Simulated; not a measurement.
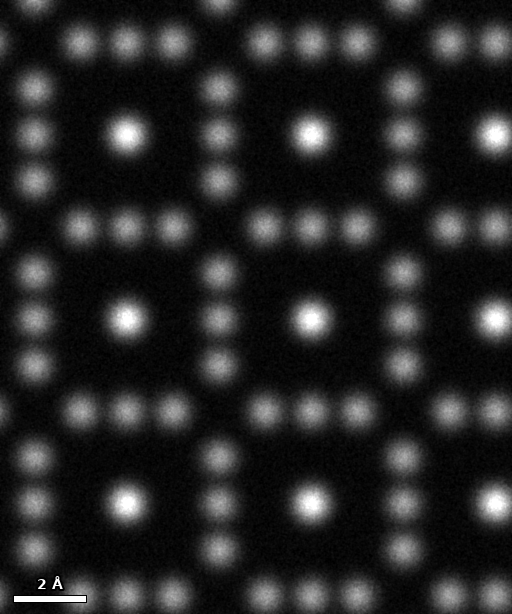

Z-contrast image of a crystal. Simulated incoherent Z contrast: every atom adds Z^1.8 spread by a probe of 0.70 Å full width; channelling and multiple scattering are left out. The display is stretched by a gamma of 0.8; percentages refer to the linear signal. Shot noise was added.

### Measure the repeat of the pattern.

The pattern repeats on a square net with a repeat of 5.1 Å.

### What is the plane group of the image?

p4mm: fourfold points with mirror lines through them along the axes and the diagonals.

### How many columns does the smallest repeating cell hold, and how many levels of brightness?

7 columns in the primitive cell of 26.3 Å², with 2 levels of brightness (about 100, 50 % of the brightest, counted from the darkest point).

The crystal is Si (Pm-3n, No. 223) seen along [001]. Structure: the input geometry of an electronic-structure calculation (not necessarily at equilibrium); the starting structure was generated, so it need not be a known form of this composition.

Cost: the run behind this (8 atoms in its input) took 1 s on 4 threads of Arm Neoverse V1, with a peak memory of 0.41 GiB. Command: `dft run input.yaml --threads 4 --pin off --max-ram 8192MiB --backend cpu --events-out ev --progress --plain --runs-dir out`. The host was shared with other jobs. The program was a development build.
